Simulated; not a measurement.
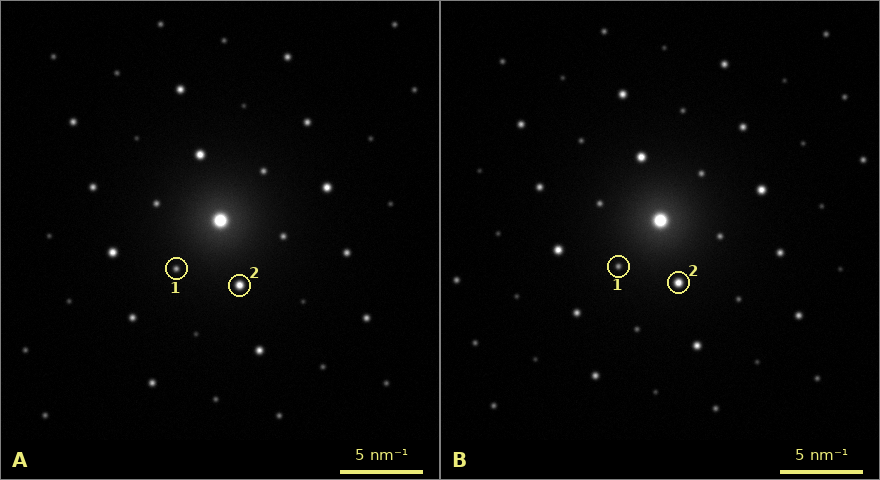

Kinematic electron diffraction patterns (300 kV, B = 0.5 Å², same scale) along [001] of the run's own cell, for the start and the end of one relaxation of Ti2O with DFT PBE, scalar-relativistic, plane waves, PAW. k mesh 18×18×18. The start is a generated model structure, and the relaxation ends in the nearest stationary point of its symmetry, not necessarily the ground state. Spot 1 is -1 0 0 and spot 2 is -1 -1 0 in both.

Start structure:

```
CELL_PARAMETERS angstrom
1.53719 0.88750 4.64272
-1.53719 0.88750 4.64272
0.00000 -1.77500 4.64272
ATOMIC_POSITIONS crystal
Ti 0.75000 0.75000 0.75000
Ti 0.25000 0.25000 0.25000
O 0.00000 0.00000 0.00000
```

Which pattern belongs to the start structure, and which to the relaxed one?

Answer. B is the start: its cell gives d(1) = 2.615 Å, d(2) = 2.487 Å and an angle of 58.3°. A is the relaxed structure, with d(1) = 2.486 Å (-4.9 %), d(2) = 2.390 Å (-3.9 %) and 58.7°.

Summarise the relaxation behind the change.

Answer. The volume changed by -3.3 % to 12.25 Å³ an atom; with the mean shift removed, the atoms moved by up to 0.10 Å relative to the cell; the space group stayed R-3m (No. 166); the free energy fell by 34 meV an atom. Relaxed cell: a = 5.283 Å, b = 5.283 Å, c = 5.283 Å, α = 31.99°, β = 31.99°, γ = 31.99°.

Cost: the PBE cell relaxation behind this (3 atoms in its input) took 6.5 min on one thread of Arm Neoverse V2, with a peak memory of 0.65 GiB. Launch command: `dft run input.yaml --threads 1 --pin off --max-ram 2560MiB --backend cpu --events-out ev --progress --plain --runs-dir out`. The host was shared with other jobs. The program was a development build.
